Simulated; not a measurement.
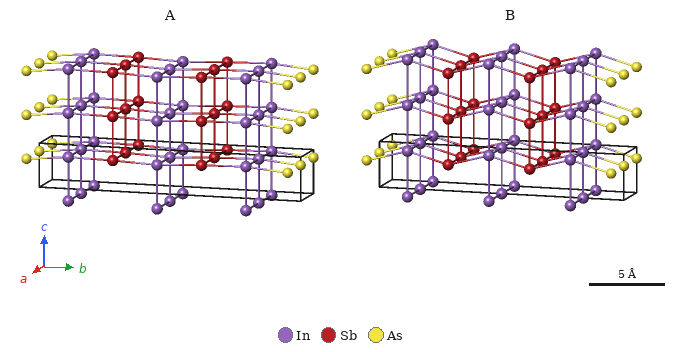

Two geometries of solid In₃Sb₂As (a generated structure, set up in Pmm2) (coarse preliminary run), drawn at one scale. One is the start of a relaxation, the other its converged end. Style: ball-and-stick. Shown: the cell of the calculation, repeated 2 × 1 × 3 with one cell outlined, slightly off an axis.

These are results of DFT PBE, scalar-relativistic, plane waves, PAW, not measurements. Settings: plane-wave cutoff 420 eV; k-point mesh 6 × 1 × 6; occupations gaussian; smearing width 0.1 eV; no spin polarisation; cell and atoms relaxed; force threshold 0.04 eV/Å; at most 70 steps.

### Which of the two is the end point?

Structure A is the relaxed one. An In atom moves most relative to the cell: 0.48 Å along −c. By element the largest moves are In 0.48 Å, Sb 0.41 Å, As 0.21 Å. Cell: a 2.981 → 3.014 Å (+1.1 %), b 17.209 → 18.395 Å (+6.9 %), c 3.131 → 3.011 Å (−3.8 %). Volume +3.9 %. Among the contacts that change: In–Sb 2.973 → 3.131 Å, Sb–Sb 3.131 → 3.011 Å, In–In 3.131 → 3.011 Å, In–In 2.981 → 3.014 Å. Bond angles that change, for instance: In–Sb–In 149.5° → 178.7°, Sb–In–Sb 149.5° → 174.9°, Sb–In–As 149.5° → 173.5°. The space group stays Pmm2 (No. 25). Over 7 accepted moves (8 points after the start) the energy falls by 47.0 meV per atom. The largest force component goes from 0.66 to 0.036 eV/Å. The pressure goes from 1.99 to 0.15 GPa. At 1 point the geometry stayed and the basis and grid were re-selected for the new cell (energy shift of 0.2 meV per atom at most each time).

Timing: the PBE cell relaxation behind this (6 atoms in its input) took 5.4 min of wall time on one thread of Intel Xeon at 2.5 GHz (Skylake/Cascade Lake), with a peak memory of 0.49 GiB. Launch command: `dft run input.yaml --threads 1 --pin off --max-ram 2560MiB --backend cpu --events-out ev --progress --plain --runs-dir out`. The host was shared, so the time is rough. The program was a development build.
